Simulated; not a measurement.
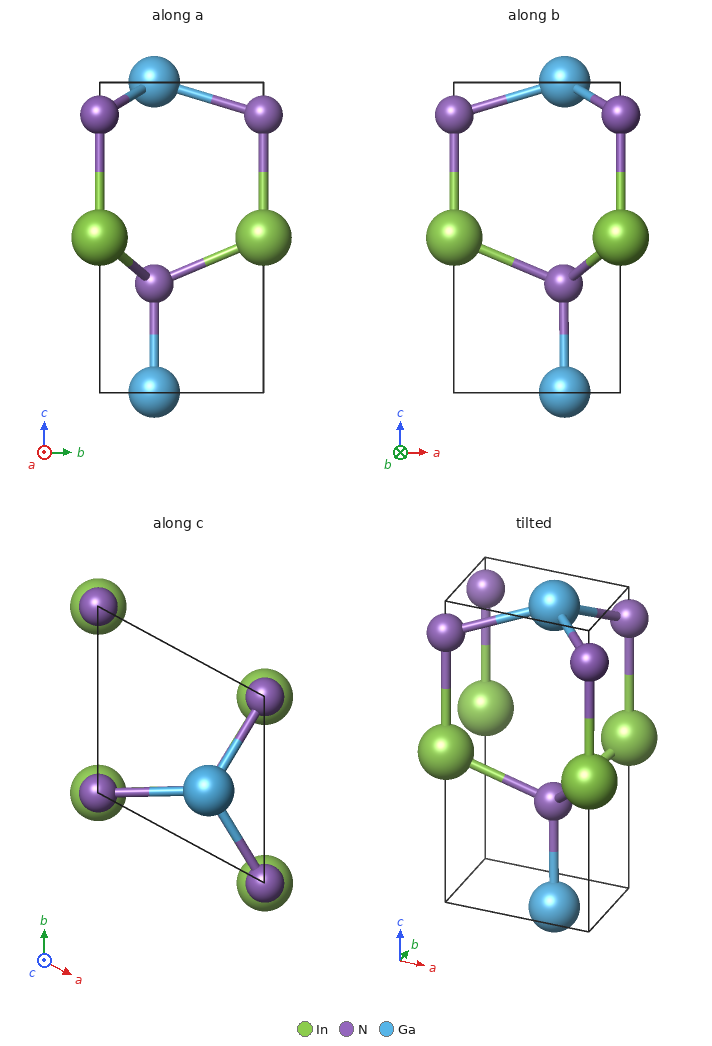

Structure drawing (ball-and-stick), viewed along the a axis, along the b axis, along the c axis and slightly off an axis. One unit cell is framed, with atoms on its boundary repeated.

Lattice parameters: a = 3.3599 Å, b = 3.3073 Å, c = 5.5048 Å, α = 90.000°, β = 90.000°, γ = 118.449°.

Express the structure as a CIF in P1 with every atom of the cell, with free fractional coordinates to two decimals.

Answer.
```cif
data_structure
_symmetry_space_group_name_H-M 'P 1'
_symmetry_Int_Tables_number 1
_cell_length_a 3.3599
_cell_length_b 3.3073
_cell_length_c 5.5048
_cell_angle_alpha 90.000
_cell_angle_beta 90.000
_cell_angle_gamma 118.449
_cell_volume 53.78
loop_
_atom_site_label
_atom_site_type_symbol
_atom_site_fract_x
_atom_site_fract_y
_atom_site_fract_z
_atom_site_occupancy
In1 In 0.00 0.00 0.50 1
N1 N 0.00 0.00 0.90 1
Ga1 Ga 0.67 0.33 0.00 1
N2 N 0.66 0.33 0.35 1
```

Source of the structure: a structure type filled with these elements by a generator (whether the compound takes this form wasn't checked). The cell was then strained or its atoms displaced on purpose. An electronic-structure calculation with the program was run on it.

At this level of theory the cell isn't at rest (compressed, at 5 GPa), so its distances can differ from those at equilibrium, the more so the softer the solid.

Timing: the PBE single point behind this (4 atoms in its input) needed 13 s on 4 threads (processor not recorded). The command was `dft run input.yaml --threads 4 --pin off --max-ram 3686MiB --backend cpu --events-out ev --progress --plain --runs-dir out`. The program was a development build.
